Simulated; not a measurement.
## Run report: TiPbO₃, single-point calculation (part 1 of 2)

The run: single-point calculation of TiPbO₃ (slab, 10 atoms in the cell). Method and program: DFT PBEsol, scalar-relativistic, plane waves, PAW, no spin polarisation.

It belongs to a series of runs on one base structure; here: repeats removed: 3. Figures and captions count atoms from 1; the log counts them from 0 in places.

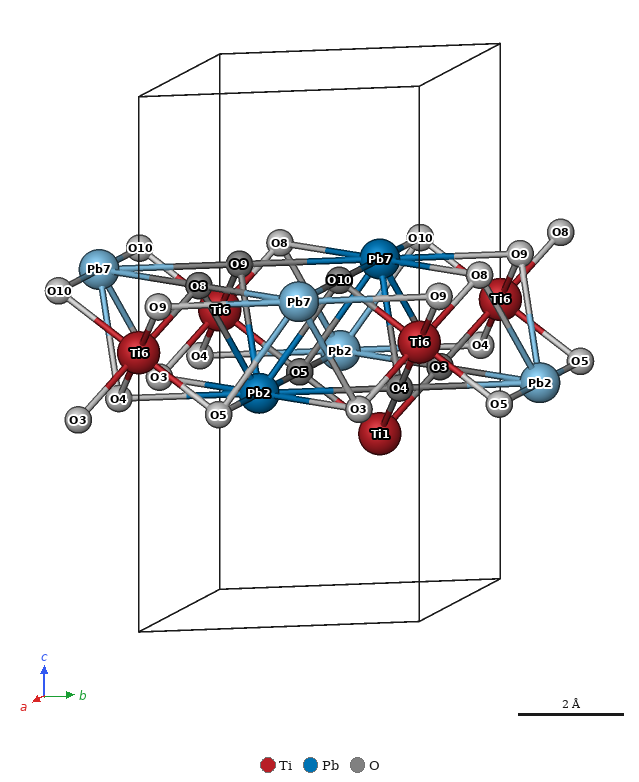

**Figure 1.** The structure as given in the input (ball-and-stick view of the cell of the calculation, with the vacuum cut short, seen slightly off an axis; neighbours outside the cell are drawn fainter; atoms are numbered from 1 in the order of the input). An atom can appear more than once, as a periodic image.

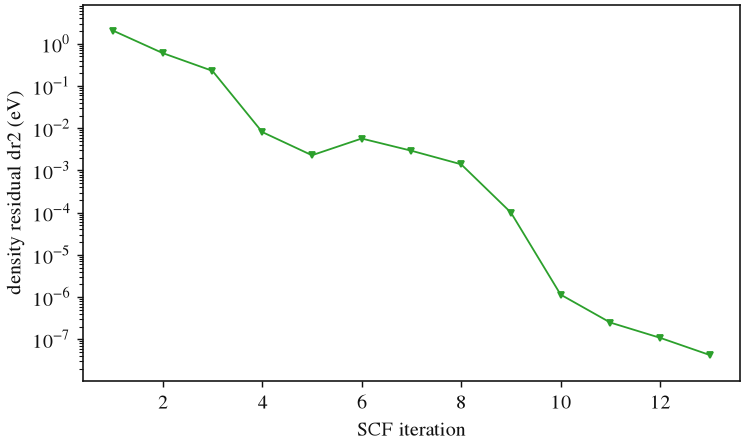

**Figure 2.** Convergence of the self-consistent field: density residual dr2 against the SCF iteration. The residual comes down, with one marked jump up, by a factor of about 2.5, at step 6.

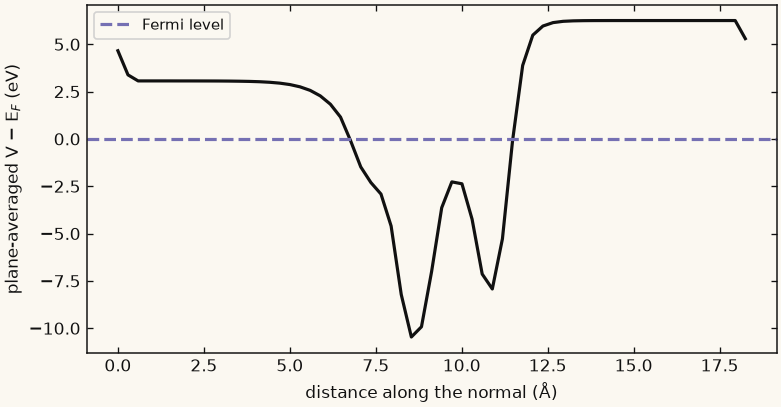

**Figure 3.** Plane average of the electrostatic potential energy of an electron across the cell, from the Fermi level. The vacuum level lies 6.25 eV above the Fermi level on the upper side and 3.06 eV on the lower.

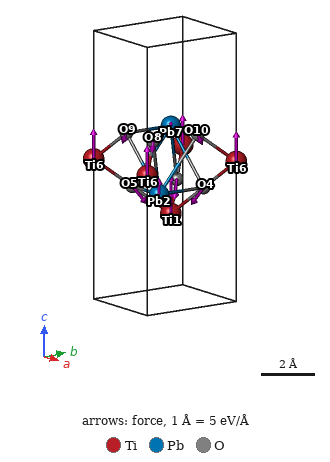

**Figure 4.** Forces on the atoms as pink arrows (ball-and-stick view of the cell of the calculation, with the vacuum cut short, seen slightly off an axis; atoms are numbered from 1 in the order of the input). The largest act on Ti1 (7.62 eV/Å); Ti6 (5.96 eV/Å); O3, O4, O5 (4.82 eV/Å); Pb2 (3.25 eV/Å), among others. The geometry is not a stationary point of this energy.

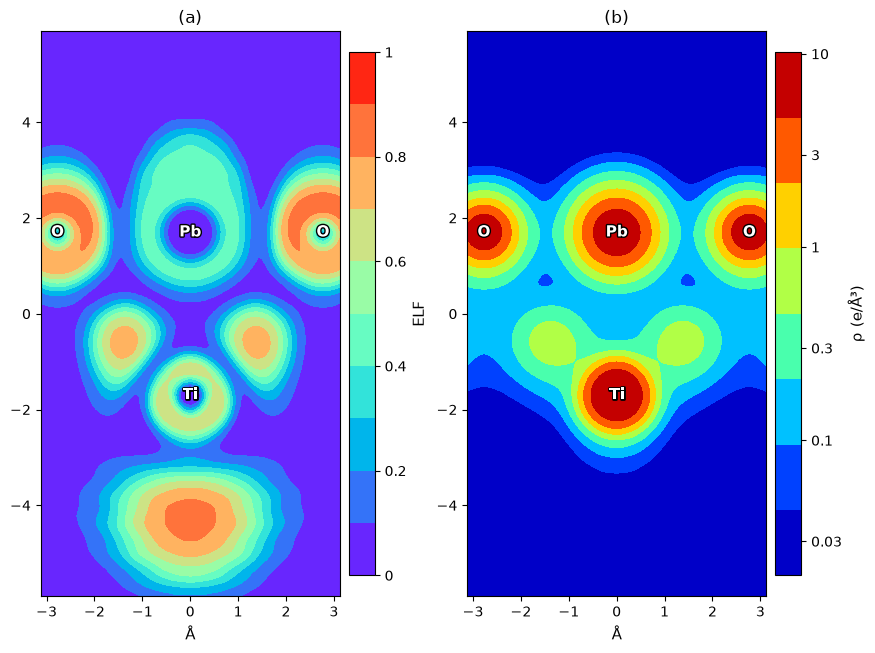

**Figure 5.** (a) electron localisation function; (b) valence electron density on the (11̄0) plane of the calculation cell, a cut from vacuum to vacuum. The density dies away to nearly zero in the vacuum. The strong features right at Ti lie inside the PAW spheres (semicore, d or f shells) and say nothing about bonding. The fields are those of the smooth PAW valence density.

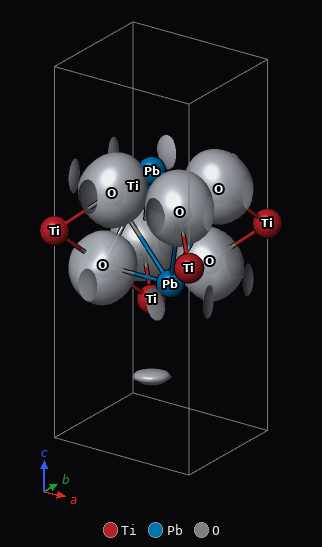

**Figure 6.** Isosurface of the ELF at 0.65 (grey), seen slightly off an axis. Only the valence region is drawn (cores and ρ < 0.01 e/Å³ removed). Sticks mark near contacts. Profiles from the grid: Ti–O (1.96 Å): the ELF peaks at about 0.85 in the valence shell of O, 0.6 Å from its nucleus, and drops to about 0.15 between the two atoms; no shared pair; the contact is polar.

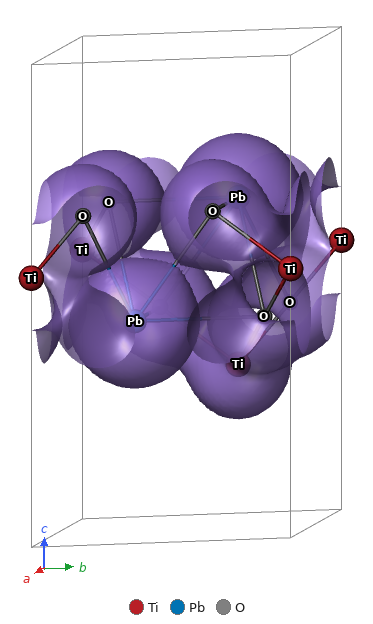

**Figure 7.** Isosurface of the valence electron density at 0.2 e/Å³ (purple), seen slightly off an axis. Sticks mark near contacts. At this value the density is joined into sheets; it holds about 90 % of the electrons treated as valence (semicore included). It is pinched off along the Pb–O (2.77 Å) contacts. On the grid the lowest density along these lines, outside the cores, is 0.67 e/Å³ (Ti–O, 1.96 Å) and 0.17 e/Å³ (Pb–O, 2.77 Å).

The input that produced these results follows, with the program's output.

### Input file
```yaml
crystal:
  lattice:
    - [5.5427679635, 0.0, 0.0]
    - [-2.7713839818, 4.8001778637, 0.0]
    - [0.0, 0.0, 18.3942383183]
  atoms:
    - { symbol: Ti, position: [0.3333333333, 0.6666666667, 0.4077363721] }
    - { symbol: Pb, position: [0.6666666667, 0.3333333333, 0.4692454574] }
    - { symbol: O, position: [0.1666666667, 0.8333333333, 0.4692454574] }
    - { symbol: O, position: [0.6666666667, 0.8333333333, 0.4692454574] }
    - { symbol: O, position: [0.1666666667, 0.3333333333, 0.4692454574] }
    - { symbol: Ti, position: [0.0, 0.0, 0.5307545426] }
    - { symbol: Pb, position: [0.3333333333, 0.6666666667, 0.5922636279] }
    - { symbol: O, position: [0.8333333333, 0.1666666667, 0.5922636279] }
    - { symbol: O, position: [0.3333333333, 0.1666666667, 0.5922636279] }
    - { symbol: O, position: [0.8333333333, 0.6666666667, 0.5922636279] }
basis:
  ecutwfc: 420
kpoints:
  mp_grid: { grid: [6, 6, 1] }
hamiltonian:
  xc: pbesol
scf:
  occupations: { method: gaussian, width: 0.05 }
  max_iter: 69
output:
  forces: true
  stress: true
  eigenvalues: true
  write_density: true
  write_potential: true
  elf: true
  volumetric_format: npy
efield:
  axis: 3
  dipole_correction: true
  ramp_width: 0.04
```

Launch command:
```bash
dft run input.yaml --threads 4 --pin off --max-ram 9216MiB --backend cpu --events-out ev --progress --plain --runs-dir out
```

### The program's output
```
Engine: dft, aarch64-unknown-linux-gnu
Pseudopotentials: kind: paw
Pseudopotential: Ti, paw, valence charge 12, recommended cutoff 420 eV (normal), Ti.paw
Pseudopotential: Pb, paw, valence charge 14, recommended cutoff 420 eV (normal), Pb.paw
Pseudopotential: O, paw, valence charge 6, recommended cutoff 420 eV (normal), O.paw
Functional definition: PBEsol
  exchange = pbesol_x
  correlation = pbesol_c
Crystal: 10 atoms, lattice volume = 489.402 Å³
Basis set: ecut = 420 eV, 9673 PW (Γ), exchange–correlation on 80×80×250 points (8 copies of the dense FFT grid, shifted against one another)
Bands: 54, of which v1, the nominal top of the filled ones, is band 44 counted from 1 (43 counted from 0)
Symmetry: 6 space group operations
Space group: P3m1 (ITA 156), of the structure as read, at distance tolerance 7.9e-5 Å
k-points: 7 of 36 (time reversal used)
Non-local potential: Ti, projectors of the file, l = 0: 3, l = 1: 2, l = 2: 3, l = 3: 1
Non-local potential: Pb, projectors of the file, l = 0: 2, l = 1: 2, l = 2: 2, l = 3: 2
Non-local potential: O, projectors of the file, l = 0: 2, l = 1: 2, l = 2: 1
PAW form: soft (Blöchl's): semilocal exchange-correlation on the pseudo side does not see the compensation charge
PAW frozen core: Ti, regenerated for the run's functional, and the local potential with it (the file was generated under x = pbe(κ = 0.804, μ = 0.2195149727645171), c = pbe(β = 0.06672455060314922))
PAW frozen core: Pb, regenerated for the run's functional, and the local potential with it (the file was generated under x = pbe(κ = 0.804, μ = 0.2195149727645171), c = pbe(β = 0.06672455060314922))
PAW frozen core: O, regenerated for the run's functional, and the local potential with it (the file was generated under x = pbe(κ = 0.804, μ = 0.2195149727645171), c = pbe(β = 0.06672455060314922))
PAW one-centre angular grid: Ti, 590 points (default); XC on 64 Gauss nodes
PAW one-centre angular grid: Pb, 590 points (default); XC on 64 Gauss nodes
PAW one-centre angular grid: O, 110 points (default); XC on 64 Gauss nodes
Initial density: superposition of atomic densities (neutral atoms: chi_scale 0, normalization atom), corrected by the library's trained network
Initial wavefunctions: pseudopotential atomic-orbital guess
Functional: x = pbesol(κ = 0.804, μ = 0.12345679012345678), c = pbesol(β = 0.046)
```

The PBEsol single point behind this (10 atoms in its input) took 8.6 s on 4 threads of Arm Neoverse V2, with a peak memory of 0.97 GiB. The host was shared with other jobs. The program was a development build.
